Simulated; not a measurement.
## Density-of-states calculation, with input and output: Al8N7

Al8N7 (15 atoms in the cell), computed with DFT PBE, scalar-relativistic, plane waves, PAW, no spin polarisation.

The structure was built on a prototype by a generator; it need not be a known phase. It belongs to a series of runs on one base structure; here: 1 of 8 N atoms taken out at random, relaxed. Figures and captions count atoms from 1; the log counts them from 0 in places.

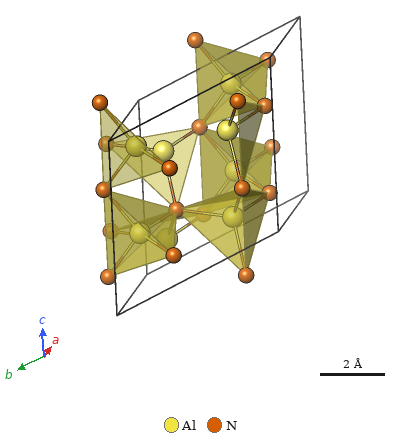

*The structure (polyhedral view of the reduced cell, seen at an oblique angle; polyhedra are completed across the faces of the cell). An atom can appear more than once, as a periodic image.*

### Key numbers

| quantity | value |
| --- | --- |
| outcome | converged |
| space group (tolerance 0.01 Å) | Cm (8) |
| electrons treated | 59 |
| free energy | −7004.6075 eV |
| Fermi energy | 9.818 eV |
| gap on the k-point mesh | none (metallic) |
| pressure | −0.01 GPa |
| largest force (length of the vector) | 0.166 eV/Å |
| hardware | 4 threads of Intel Xeon @ 2.50GHz (Skylake/Cascade Lake), 189 GiB of memory available, shared host |
| wall time | 73 s (CPU time 4.7 min) |
| peak memory | 0.97 GiB |

### Remarks

The cell holds an odd number of electrons but the run has no spin polarisation, so a band is left half filled.

### Input file
```yaml
crystal:
  lattice:
    - [3.120636, 0.002159, -5.005788]
    - [3.122403, 8.5e-05, 5.00689]
    - [-3.123463, -5.435544, 0.000569]
  atoms:
    - { symbol: Al, position: [0.3341894447, 0.3309917737, 0.1648130656] }
    - { symbol: Al, position: [0.8346794746, 0.8335372755, 0.1674878756] }
    - { symbol: Al, position: [0.3313532634, 0.3258552637, 0.6683583066] }
    - { symbol: Al, position: [0.84398929, 0.8380701628, 0.668945305] }
    - { symbol: Al, position: [0.9193471036, 0.4184049923, 0.3355232593] }
    - { symbol: Al, position: [0.4182735648, 0.9170381615, 0.3355653328] }
    - { symbol: Al, position: [0.9209771461, 0.4167002895, 0.8367950778] }
    - { symbol: Al, position: [0.4167858873, 0.9180352796, 0.8339971149] }
    - { symbol: "N", position: [0.6435754967, 0.0250429617, 0.1676627738] }
    - { symbol: "N", position: [0.1452420919, 0.5245511865, 0.1689935079] }
    - { symbol: "N", position: [0.6463629594, 0.0255119007, 0.668858451] }
    - { symbol: "N", position: [0.1440315033, 0.5233649535, 0.6687821293] }
    - { symbol: "N", position: [0.7271108753, 0.6068085171, 0.3336823349] }
    - { symbol: "N", position: [0.2276998469, 0.1072252226, 0.3336075077] }
    - { symbol: "N", position: [0.7284628988, 0.6068591401, 0.8347915755] }
basis:
  ecutwfc: 420
kpoints:
  mp_grid: { grid: [7, 7, 6] }
hamiltonian:
  xc: pbe
scf:
  occupations: { method: gaussian, width: 0.1 }
  n_extra_bands: 8
output:
  forces: true
  stress: true
  eigenvalues: true
  populations: true
  dos:
    method: { smearing: { sigma: 0.1, scheme: gaussian } }
    projected: true
    de: 0.02
  write_density: true
  write_potential: true
  elf: true
  volumetric_format: npy
```

Launch command:
```bash
dft run input.yaml --threads 4 --pin off --max-ram 9216MiB --backend cpu --events-out ev --progress --plain --runs-dir out
```

### Output
```
scf.n_extra_bands = 8 over 30 filled bands (N_el = 59.0): the run solves 38 bands
Engine: dft, x86_64-unknown-linux-gnu
Pseudopotentials: kind: paw
Pseudopotential: Al, paw, valence charge 3, recommended cutoff 420 eV (normal), Al.paw
Pseudopotential: N, paw, valence charge 5, recommended cutoff 420 eV (normal), N.paw
Functional definition: PBE
  parameter kappa = 0.804
  parameter beta = 0.06672455060314922
  exchange = pbe_x(kappa = kappa, mu = beta*pi^2/3)
  correlation = pbe_c(beta = beta)
Crystal: 15 atoms, lattice volume = 169.852 Å³
Basis set: ecut = 420 eV, 3359 PW (Γ), exchange–correlation on 80×80×90 points (8 copies of the dense FFT grid, shifted against one another)
Bands: 38, of which v1, the nominal top of the filled ones, is band 30 counted from 1 (29 counted from 0)
Symmetry: 1 space group operations
Space group: P1 (ITA 1), of the structure as read, at distance tolerance 5.5e-5 Å
k-points: 148 of 294 (time reversal used)
Non-local potential: Al, projectors of the file, l = 0: 2, l = 1: 2, l = 2: 1
Non-local potential: N, projectors of the file, l = 0: 2, l = 1: 2, l = 2: 1
PAW form: soft (Blöchl's): semilocal exchange-correlation on the pseudo side does not see the compensation charge
PAW one-centre angular grid: Al, 110 points (default); XC on 64 Gauss nodes
PAW one-centre angular grid: N, 110 points (default); XC on 64 Gauss nodes
Initial density: superposition of atomic densities (neutral atoms: chi_scale 0, normalization atom), corrected by the library's trained network
Initial wavefunctions: pseudopotential atomic-orbital guess
Functional: x = pbe(κ = 0.804, μ = 0.2195149727645171), c = pbe(β = 0.06672455060314922)
SCF iter   1: F=—  HF=-7004.621860 eV  |F-HF|=—  |Δ(HF+E_count)|=         —  Δρ=5.36e-3  dr2=6.24e-2  ethr=1.77e-3  ⟨swp⟩=7.4  Hψ=28567  notcnv=0  defer=3
preconditioner: auto → Kerker (q_TF=auto, 2.287 Å⁻¹)  [metal: Δε(μ)=0.016 eV  Ē_g=10.835 eV  σ=0.100 eV  W_gap=0.09  n_scr=34 (ndim 8)  ℏωp=21.9 eV  f_vac=0.000  D(μ)=3.03/eV (n_scr^D=16)]
SCF iter   2: F=—  HF=-7004.611600 eV  |F-HF|=—  |Δ(HF+E_count)|=   1.03e-2  Δρ=2.73e-3  dr2=1.93e-2  ethr=1.06e-4  ⟨swp⟩=2.0  Hψ=9954  notcnv=0  defer=4
SCF iter   3: F=—  HF=-7004.608391 eV  |F-HF|=—  |Δ(HF+E_count)|=   3.21e-3  Δρ=1.06e-3  dr2=4.74e-3  ethr=3.26e-5  ⟨swp⟩=1.2  Hψ=5348  notcnv=0  defer=4
SCF iter   4: F=—  HF=-7004.607159 eV  |F-HF|=—  |Δ(HF+E_count)|=   1.23e-3  Δρ=3.45e-4  dr2=4.04e-4  ethr=8.03e-6  ⟨swp⟩=2.7  Hψ=8959  notcnv=0  defer=4
SCF iter   5: F=—  HF=-7004.607064 eV  |F-HF|=—  |Δ(HF+E_count)|=   9.43e-5  Δρ=2.18e-4  dr2=9.16e-5  ethr=6.84e-7  ⟨swp⟩=2.3  Hψ=8864  notcnv=0  defer=4
SCF iter   6: F=—  HF=-7004.607501 eV  |F-HF|=—  |Δ(HF+E_count)|=   4.37e-4  Δρ=5.89e-5  dr2=1.05e-5  ethr=1.55e-7  ⟨swp⟩=2.0  Hψ=9356  notcnv=0  defer=4
SCF iter   7: F=—  HF=-7004.607499 eV  |F-HF|=—  |Δ(HF+E_count)|=   2.11e-6  Δρ=1.31e-5  dr2=4.13e-7  ethr=1.77e-8  ⟨swp⟩=2.5  Hψ=9074  notcnv=0  defer=4
SCF iter   8: F=—  HF=-7004.607499 eV  |F-HF|=—  |Δ(HF+E_count)|=   3.30e-8  Δρ=8.14e-6  dr2=1.07e-7  ethr=1.69e-10  ⟨swp⟩=14.0  Hψ=40175  notcnv=0
SCF iter   9: F=-7004.607499 eV  HF=-7004.607499 eV  |F-HF|=9.16e-9  |Δ(HF+E_count)|=   1.82e-8  Δρ=2.08e-6  dr2=1.46e-8  ethr=1.69e-10  ⟨swp⟩=7.0  Hψ=30268  notcnv=0
SCF 1 converged in 9 iterations: F = -7004.607499 eV  dr2 = 1.46e-8
  greatest PAW one-centre occupation: 0.792 electrons in one spin orbital (limit 2), on the N atom at site 13 (counted from 0), in its partial waves of l = 0
```

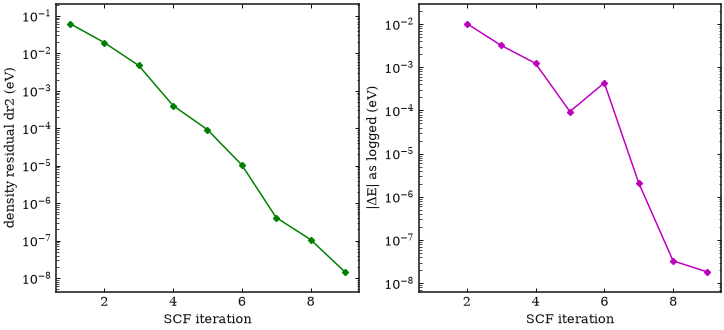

*Convergence of the self-consistent field: density residual dr2 and size of the energy change against the SCF iteration.*

The residual falls at every step.

```
SCF converged after 9 iterations
Free energy (F): -7004.607499 eV
Harris-Foulkes:  -7004.607499 eV  (|F-HF|=9.16e-9)
Internal energy: -7004.591387 eV  (E = F + TS)
E sigma→0 (E₀):  -7004.599443 eV
Entropy (-TS):   -0.016112 eV (-1.074 meV/atom)
Fermi energy:    9.817864 eV
--- Per-component energies (eV) ---
  E_band       = 89.262583
  E_kinetic    = 1129.261054
  E_local      = -1729.903639  (includes V_loc(G=0)·N_el)
  E_nonlocal   = 397.606129
  E_hartree    = 618.739765
  E_xc         = -749.134506
  E_vxc        = -780.255095  (∫ρ·V_xc dr)
  E_paw        = -4631.879818  (= ΣΔE_a)
  E_vpaw       = -164.926920  (= ΣTr[D̂ρ^β])
  E_aug_tail   = 0.000675  (compensation charges beyond the density's cutoff)
  E_ewald      = -2039.281046
  E_smearing   = -0.016112  (= −TS)
  E_closure    = -0.000000  (closes the sum)
  Σ components = -7004.607499   (vs F -7004.607499, Δ=0.00e0)
--- Forces (eV/Å), atoms counted from 1 ---
  atom   1  Al    -0.00833525     0.04723645    -0.00189009
  atom   2  Al     0.00310706     0.09609297    -0.02583224
  atom   3  Al     0.10200888    -0.11586444    -0.06052464
  atom   4  Al    -0.10404690    -0.12290396    -0.04114920
  atom   5  Al    -0.03564321     0.01762776     0.00069668
  atom   6  Al     0.03137532     0.01401144     0.01357721
  atom   7  Al    -0.00515411     0.01008667     0.12463061
  atom   8  Al     0.00898790    -0.00767543     0.02585129
  atom   9  N     -0.00435855     0.01168149     0.05369412
  atom  10  N      0.00169469     0.02083932    -0.04496978
  atom  11  N     -0.00997250    -0.01985048    -0.00236913
  atom  12  N      0.00541829    -0.01640408     0.00981559
  atom  13  N      0.09411460     0.04623554    -0.02393846
  atom  14  N     -0.08493564     0.04393845    -0.02548814
  atom  15  N      0.00574167    -0.02504187    -0.00212938
  max |Σ_I F_I| component: 2.56e-5 eV/Å
--- Stress (GPa, compression-positive) ---
        0.369677      -0.022192      -0.023147
       -0.022193      -0.501065      -0.043167
       -0.023147      -0.043159       0.112372
  P = ⅓ Tr σ = -0.0063 GPa (-0.063 kbar)
--- Band table (eV; the first three rows and the last of 148) ---
  k-point 0: bands = ["-8.3670", "-6.6367", "-6.3904", "-6.3362", "-6.2963", "-6.2856", "-6.0082", "0.7913", "1.0025", "1.1050", "1.2153", "1.2592", "1.6027", "2.6297", "3.4163", "4.1493", "4.6003", "4.8900", "5.0166", "5.0304", "5.0737", "5.1742", "5.3827", "5.5054", "5.6648", "5.7328", "6.0642", "6.1601", "6.1947", "10.8023", "11.0427", "11.1361", "11.5808", "11.7793", "11.9632", "12.5937", "12.7958", "13.2133"]
  k-point 1: bands = ["-8.2884", "-6.8186", "-6.3662", "-6.3422", "-6.3012", "-6.2911", "-5.9808", "0.8926", "1.1271", "1.1744", "1.3559", "1.4273", "1.7314", "2.6282", "3.0793", "4.4294", "4.5273", "4.5480", "4.6659", "4.8540", "5.0354", "5.2300", "5.4006", "5.4535", "5.4559", "5.7189", "6.0990", "6.1523", "6.2073", "10.7010", "10.9886", "11.2023", "11.6657", "12.0661", "12.2238", "12.7865", "12.9731", "13.3176"]
  k-point 2: bands = ["-8.0666", "-7.2103", "-6.3543", "-6.3110", "-6.3065", "-6.2630", "-6.0116", "1.1618", "1.2050", "1.4327", "1.6345", "2.0290", "2.0597", "2.4839", "2.9109", "3.9053", "4.0426", "4.0588", "4.1541", "4.5655", "4.8828", "5.0879", "5.3599", "5.5203", "5.6559", "5.7445", "6.1303", "6.1650", "6.2963", "9.7459", "11.1876", "11.2923", "12.3836", "12.7102", "12.8292", "13.2235", "13.4976", "13.6281"]
  k-point 147: bands = ["-7.9247", "-6.8858", "-6.8320", "-6.6193", "-6.3112", "-6.0612", "-6.0207", "1.0160", "1.3529", "1.4980", "1.6540", "1.9758", "2.2472", "2.5225", "3.5206", "3.7631", "3.9151", "4.1255", "4.5093", "4.6587", "4.8487", "5.0250", "5.3637", "5.4594", "5.5345", "5.5766", "5.8491", "5.9166", "6.4276", "10.1772", "10.6399", "11.0243", "12.1676", "12.3220", "12.5344", "12.8864", "13.3679", "13.7940"]
--- Löwdin populations: 15 sites ---
  site symbol       q [e]
     0     Al      2.1855
     1     Al      1.9232
     2     Al      2.2044
     3     Al      2.2054
     4     Al      1.9129
     5     Al      1.9130
     6     Al      1.9297
     7     Al      2.1511
     8      N      6.0152
     9      N      6.0209
    10      N      6.0030
    11      N      6.0032
    12      N      6.0117
    13      N      6.0125
    14      N      6.0033
  spilling = 0.008562 (of n_electrons = 59.000000)
```

### File populations.tsv
```
# site	symbol	l	j	q
# orbitals = lowdin
# n_electrons = 59.000000
# spilling = 0.008562
0	Al	0_3S	-	0.670935
0	Al	1_3P	-	1.514528
1	Al	0_3S	-	0.564199
1	Al	1_3P	-	1.358980
2	Al	0_3S	-	0.679567
2	Al	1_3P	-	1.524822
3	Al	0_3S	-	0.678763
3	Al	1_3P	-	1.526615
4	Al	0_3S	-	0.562754
4	Al	1_3P	-	1.350141
5	Al	0_3S	-	0.562870
5	Al	1_3P	-	1.350104
6	Al	0_3S	-	0.559805
6	Al	1_3P	-	1.369907
7	Al	0_3S	-	0.640759
7	Al	1_3P	-	1.510324
8	N	0_2S	-	1.411412
8	N	1_2P	-	4.603798
9	N	0_2S	-	1.409831
9	N	1_2P	-	4.611045
10	N	0_2S	-	1.426933
10	N	1_2P	-	4.576031
11	N	0_2S	-	1.426764
11	N	1_2P	-	4.576461
12	N	0_2S	-	1.426025
12	N	1_2P	-	4.585674
13	N	0_2S	-	1.425956
13	N	1_2P	-	4.586507
14	N	0_2S	-	1.428570
14	N	1_2P	-	4.574766
```

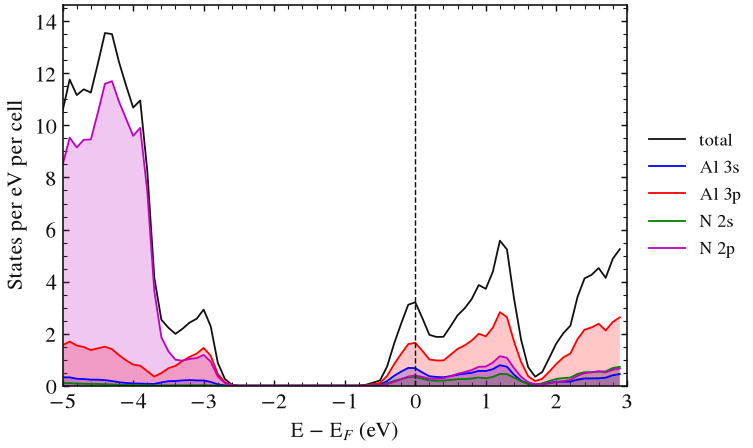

*Density of states (projected on Löwdin-orthogonalised atomic shells), with energies from the Fermi level.*

There are states at the Fermi level: a metal at this level of theory.

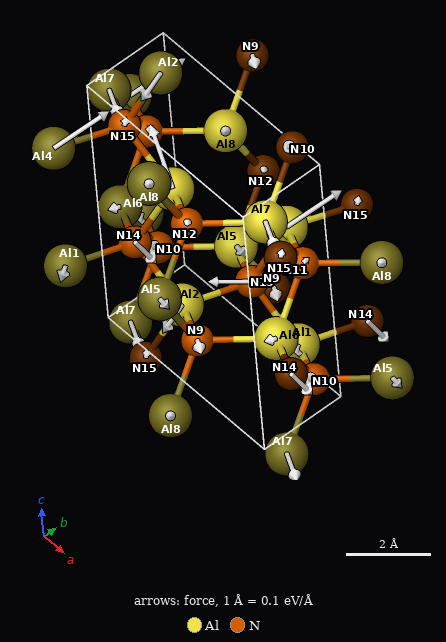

*Forces on the atoms as white arrows (ball-and-stick view of the reduced cell, seen slightly off an axis; neighbours outside the cell are drawn fainter; atoms are numbered from 1 in the order of the input).*

The largest act on Al3, Al4 (0.17 eV/Å); Al7 (0.13 eV/Å); N13 (0.11 eV/Å); Al2 (0.10 eV/Å), among others. The geometry is not a stationary point of this energy.

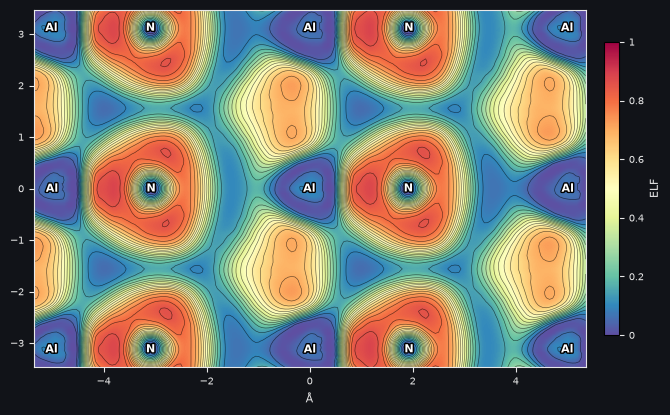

*ELF on the (001) plane of the conventional cell.*

Al–N (1.92 Å): the ELF is about 0.85 at the midpoint. In a PAW calculation such maps are meaningful between the atoms, not at the nuclei.
